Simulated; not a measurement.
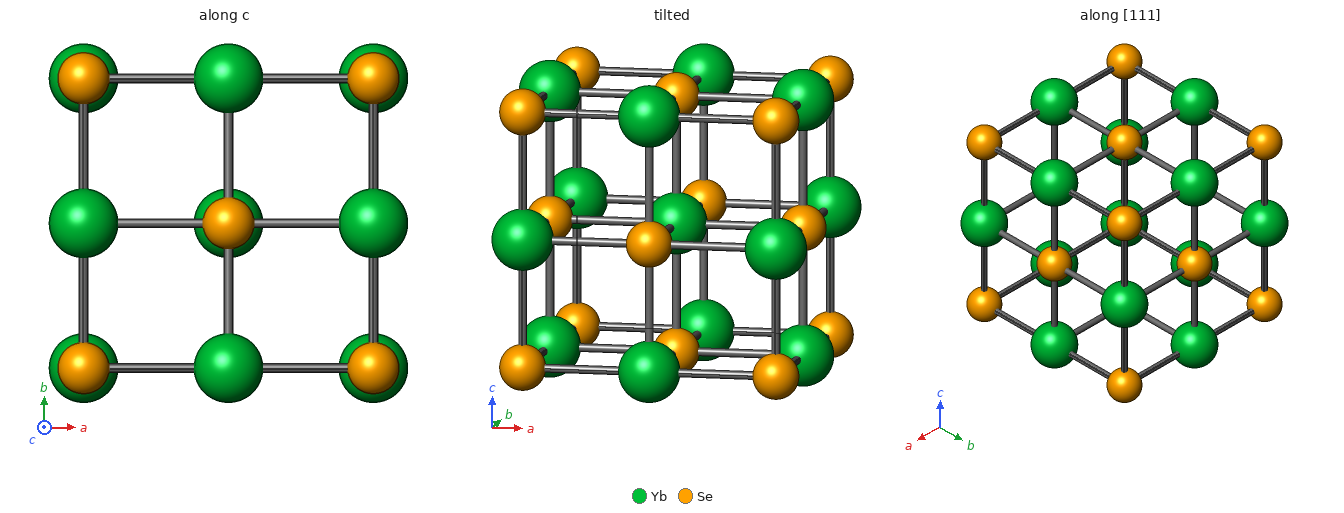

Ball-and-stick drawing of the structure, looking along the c axis, slightly off an axis and along [111]. The wireframe shows the conventional unit cell.

The lattice constants are a = 5.867 Å, b = 5.867 Å, c = 5.867 Å, α = 90.00°, β = 90.00°, γ = 90.00°.

Formula?

Answer. YbSe. The cell holds 4 Yb, 4 Se, counting shared atoms by their share.

To which lattice type does it belong?

Answer. Face-centred cubic.

Which space group does it belong to?

Answer. Fm-3m (No. 225), with Yb on 4b and Se on 4a.

What structure family is shown?

Answer. Rock salt (NaCl type).

How far does the bonding extend?

Answer. The bonds build a three-dimensional framework.

The structure comes from a structure type known for this compound. Earlier steps of the study, as a rule a relaxation of our own, may have changed the cell and positions, so they can lie some per cent off the listed ones. It was the input of a calculation with the program.

The PBE single point behind this (2 atoms in its input) took 8.6 s (wall time) on 4 threads of AMD EPYC 7571, with a peak memory of 0.48 GiB. The host was shared, and the program was a development build.
